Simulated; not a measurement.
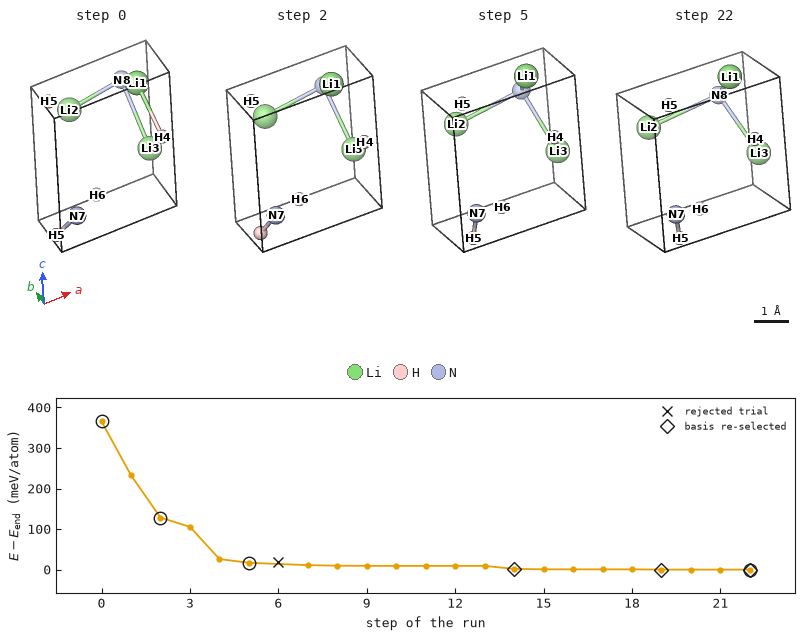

Frames of a relaxation of a crystal of Li$_{3}$H$_{3}$N$_{2}$ (built on the V3Cr3Si2-155 type type), marked on the history of the run. Style: ball-and-stick. Shown: the cell of the calculation, slightly off an axis.

Case: shaken.

Level of theory: DFT, PBEsol, plane waves, PAW. (plane-wave cutoff 420 eV; k-point mesh 6 × 6 × 6; occupations fermi dirac; smearing width 0.05 eV; no spin polarisation; cell and atoms relaxed; force threshold 0.01 eV/Å; at most 120 steps)

Q: Describe the path.

A: Over 18 accepted moves (22 points after the start) the energy falls by 366 meV per atom. The largest force component goes from 5 to 0.006 eV/Å. Pressure: 9.92 GPa at the start and −0.01 GPa at the end. The line search rejected the trial step at point 6 of the run, counted from 0. At 3 points the geometry stayed and the basis and grid were re-selected for the new cell (energy shift of 7.4 meV per atom at most each time). The atom that moves furthest relative to the cell is H5 (0.79 Å along [3 −1 −1]). By element the largest moves are H 0.79 Å, Li 0.48 Å, N 0.42 Å. The volume changes by +13.0 %, with a 3.999 → 4.116 Å (+2.9 %), b 3.924 → 3.998 Å (+1.9 %), c 3.964 → 3.944 Å (−0.5 %), α 71.4° → 76.4°, β 71.1° → 76.3°, γ 71.6° → 84.5°. Some distances before and after: H6–N7 1.315 → 2.074 Å, Li1–H5 1.535 → 2.184 Å, H4–N7 1.385 → 2.020 Å, Li1–Li2 2.167 → 2.661 Å. Near contacts open, among them: H6–N7 (1.32 → 2.07 Å), Li1–H5 (1.54 → 2.18 Å). Among the angles between lasting bonds that change: Li2–H4–Li3 117.4° → 81.9°, N8–Li1–N8 157.5° → 130.4°, Li2–N7–Li3 99.9° → 78.0°. The space group stays P1 (No. 1). Cost: 84 s on 4 threads of Arm Neoverse V1, with other jobs on the host, peak memory 0.49 GiB. Energy changes below include the shifts from bases selected anew. From step 0 to 2: Li1 moves most (0.23 Å), volume +6.1 %, energy −237 meV per atom. From step 2 to 5: H atoms move most (0.41 Å), volume +4.2 %, energy −112 meV per atom. From step 5 to 22: H5 moves most (0.25 Å), volume +2.2 %, energy −16.8 meV per atom.

```tsv
step	E − E(0), meV/atom	largest force component, eV/Å	pressure, GPa	volume, Å³/atom	note
0	0.00	5.0453	9.92	6.775	
1	-132.74	2.7750	4.12	6.889	
2	-237.13	1.3102	1.08	7.186	
3	-260.04	5.1007	7.44	7.413	
4	-339.43	1.3045	1.44	7.553	
5	-348.72	0.9845	1.77	7.488	
6	-347.14	1.4704	-1.24	7.538	rejected
7	-354.47	0.1092	0.01	7.531	
8	-355.81	0.0774	-0.25	7.541	
9	-356.20	0.0346	-0.02	7.512	
10	-356.31	0.0218	0.03	7.519	
11	-356.32	0.0070	-0.01	7.517	
12	-356.33	0.0106	0.01	7.517	
13	-356.33	0.0019	0.00	7.518	
14	-363.71	0.0344	1.03	7.518	same geometry, new basis
15	-364.79	0.0347	0.03	7.648	
16	-364.86	0.0174	-0.04	7.658	
17	-364.90	0.0131	0.03	7.647	
18	-364.89	0.0037	0.01	7.651	
19	-365.48	0.0037	0.05	7.651	same geometry, new basis
20	-365.50	0.0040	-0.01	7.656	
21	-365.50	0.0060	-0.01	7.656	
22	-365.53	0.0060	-0.01	7.656	same geometry, new basis
```
